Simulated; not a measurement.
System: EuSi, space group Cmcm (No. 63), 4 atoms in the cell, CrB type.

Space group Cmcm (No. 63). a = 4.684 Å, b = 11.270 Å, c = 3.979 Å, α = 90.00°, β = 90.00°, γ = 90.00°
| atom | site | symmetry | x | y | z |
| --- | --- | --- | --- | --- | --- |
| Eu | 4c | m2m | 0.0000 | 0.1410 | 0.7500 |
| Si | 4c | m2m | 0.0000 | 0.4357 | 0.7500 |

Level of theory: DFT PBE+U, scalar-relativistic, plane waves, PAW, Ueff = 6 eV on Eu f, spin-polarised, 4×4×4 k mesh, 420 eV cutoff, Gaussian smearing of 0.05 eV.

How will the Eu f shell be filled?

Counting eigenvalues over 0.6 as filled, Eu has 7 filled f states (f⁷), 7 up and 0 down; the eigenvalues sum to 7.0.

The structure was built from a prototype or by substitution, so it need not be a known phase. The k mesh is coarse for this system. Spin-orbit coupling is left out, which matters for Eu. Open shells can settle in several states, and this one need not be the lowest.

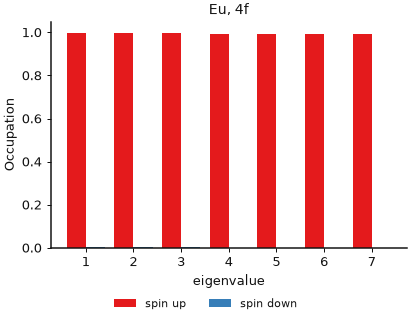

Eigenvalues of the local occupation matrix of the f shell (Löwdin-orthogonalised atomic projectors).

Run time: the PBE+U single point behind this (4 atoms in its input) took 7.3 s of wall time on 2 threads of Arm Neoverse V1, with a peak memory of 0.52 GiB. The command was `dft run input.yaml --threads 2 --pin off --max-ram 2662MiB --backend cpu --events-out ev --progress --plain --runs-dir out`. The host was shared, and the program was a development build.
